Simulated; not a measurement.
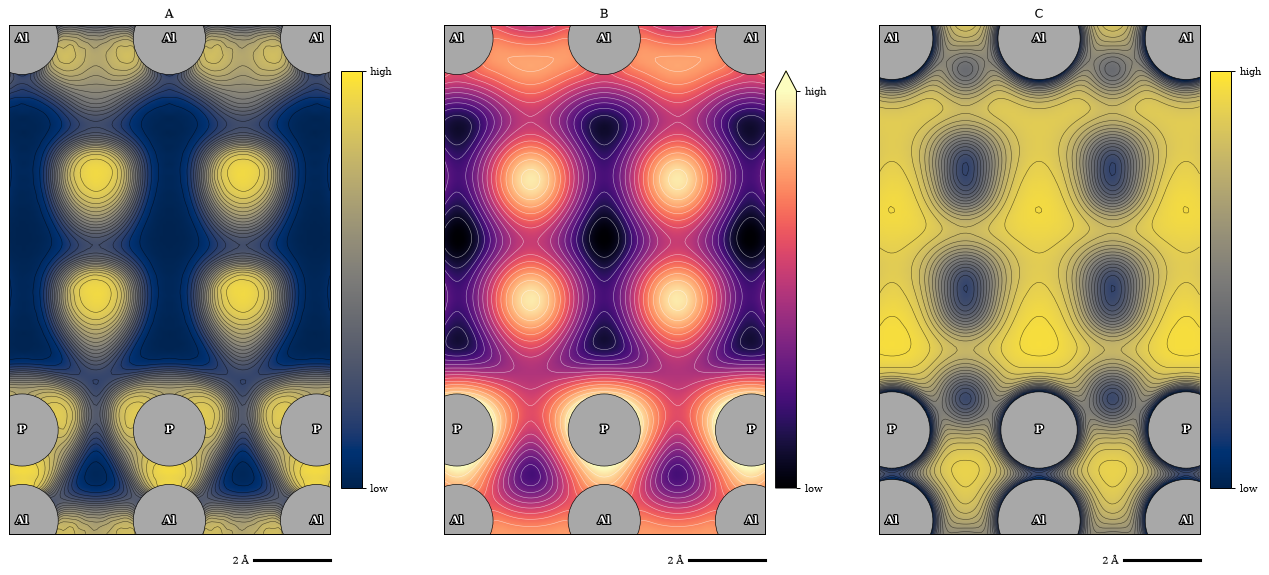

AlP: 3 fields on the (100) plane of the conventional cell, with unlabelled colour scales. Grey discs cover the atomic cores.

Space group P6₃mc; started from the 4H polytype prototype, which need not be the ambient phase.

Level of theory: DFT, PBE, plane waves, PAW.

Question: Match the panels to the quantities (electron localisation function, electrostatic potential energy of an electron and valence pseudo-density).

Answer: Panel A: electron localisation function. Panel B: valence pseudo-density. Panel C: electrostatic potential energy of an electron (low next to the atoms, rising into the space between them). From the grid: Al–P (2.39 Å): the density is about 0.5 e/Å³ at the midpoint; the ELF peaks at about 0.95 between the atoms (a covalent bond).

The PBE relaxation behind this (8 atoms in its input) needed 35 s (wall time) on 2 threads of AMD EPYC 7R13 (Zen 3), with a peak memory of 0.61 GiB. The host was shared, and the program was a development build.
